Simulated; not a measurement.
System: CaTiO3, space group Pm-3m, 5 atoms in the cell, cubic perovskite type.

```cif
data_structure
_symmetry_space_group_name_H-M 'Pm-3m'
_symmetry_Int_Tables_number 221
_cell_length_a 3.8520
_cell_length_b 3.8520
_cell_length_c 3.8520
_cell_angle_alpha 90.000
_cell_angle_beta 90.000
_cell_angle_gamma 90.000
_cell_volume 57.16
loop_
_atom_site_label
_atom_site_type_symbol
_atom_site_symmetry_multiplicity
_atom_site_Wyckoff_symbol
_atom_site_fract_x
_atom_site_fract_y
_atom_site_fract_z
_atom_site_occupancy
Ca1 Ca 1 a 0.00000 0.00000 0.00000 1
Ti1 Ti 1 b 0.50000 0.50000 0.50000 1
O1 O 3 c 0.50000 0.50000 0.00000 1
```

Level of theory: DFT, PBE0, plane waves, PAW, no spin polarisation, 4×4×4 k mesh, 420 eV cutoff.

What does the calculation give for the electronic structure?

There is a gap; over the k points computed it is 4.14 eV (indirect; the smallest direct gap is 4.64 eV). The upper group of valence states starts about 5.4 eV under the valence-band top (which lies at −2.1 eV on this axis), with a gap beneath it; it holds about 18 electrons a cell.

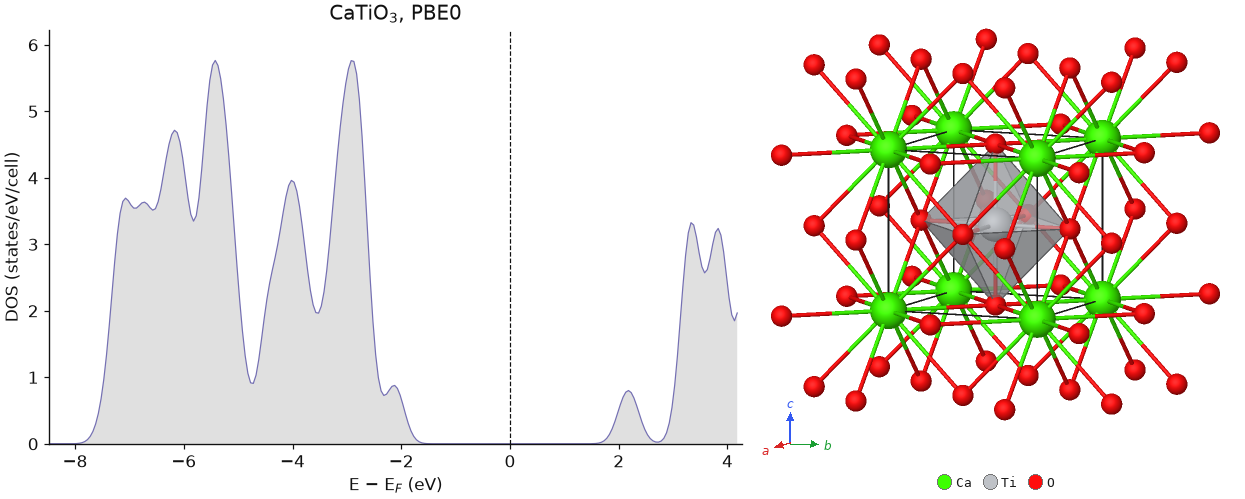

Density of states, beside the structure. Energies are counted from the Fermi level, put mid-gap where there is a gap. The curve is built from the levels of the k mesh with Gaussians 0.4 eV wide, which also blur the band edges.

The PBE0 single point behind this (5 atoms in its input) took 11 s of wall time on one NVIDIA H100 GPU, with 2 threads of AMD EPYC 7R13 (Zen 3). The host was shared, and the program was a development build.
